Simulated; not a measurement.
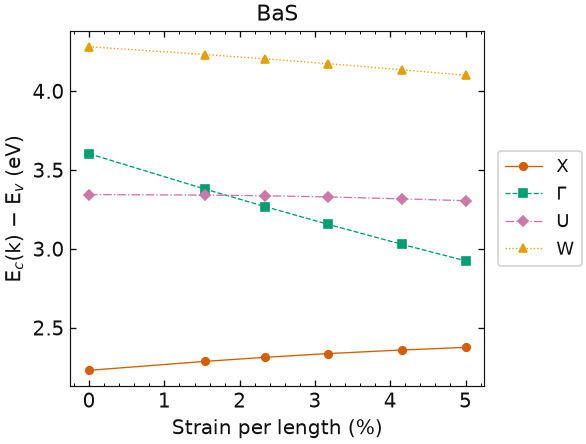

Lowest conduction level at each named k point, counted from the valence-band top at Γ. The names follow the standardised cell of this lattice; in reduced coordinates of the cell that was run, X is (0.5, 0, 0.5), U is (0.625, 0.25, 0.625) and W is (0.5, 0.25, 0.75).

System: rocksalt BaS, space group Fm-3m (No. 225), 2 atoms in the primitive cell, relaxed with r2SCAN; unstrained, cubic a = 6.424 Å. All lengths are scaled by the strain listed; symmetry fixes the atoms. Points keep the names and reduced coordinates of the unstrained primitive cell. Computed with an electronic-structure code: PBE, built-in PAW set, no spin polarisation, no spin-orbit coupling, 8×8×8 k mesh, 420 eV cutoff, Fermi-Dirac smearing of 0.02 eV.

Q: How does each level move from 0 % to +5 %?

A: X rises by 0.15 eV, Γ falls by 0.68 eV, U stays within 0.04 eV and W falls by 0.18 eV.

Q: How fast do the levels move with strain?

A: Straight lines through the points have slopes of +29 at X, −136 at Γ, −8 at U and −36 at W (meV for each 1 % of strain).

Q: Which of these conduction levels is lowest, and does that change?

A: The lowest is the one at X, over the whole range, so among these points the gap stays indirect.

The values:
| strain | X (eV) | Γ (eV) | U (eV) | W (eV) |
| --- | --- | --- | --- | --- |
| 0 % | 2.23 | 3.60 | 3.34 | 4.28 |
| +1.54 % | 2.29 | 3.38 | 3.34 | 4.23 |
| +2.34 % | 2.31 | 3.27 | 3.34 | 4.21 |
| +3.17 % | 2.34 | 3.16 | 3.33 | 4.17 |
| +4.16 % | 2.36 | 3.03 | 3.32 | 4.14 |
| +5 % | 2.38 | 2.92 | 3.31 | 4.10 |

Spin-orbit coupling is left out, which matters for Ba. LDA, GGA and most meta-GGA functionals understate gaps.

Cost: 6 timed runs behind this (PBE single point; inputs of 2 atoms) needed 0.81 to 1.5 s of wall time each (median 1.1 s), on 2 to 4 threads of Arm Neoverse V1 or Intel Xeon Platinum 8375C (Ice Lake), where recorded. Launch command of the longest: `dft run input.yaml --threads 4 --pin off --max-ram 3686MiB --backend cpu --events-out ev --progress --plain --runs-dir out`. Some hosts were shared, and the program was a development build.
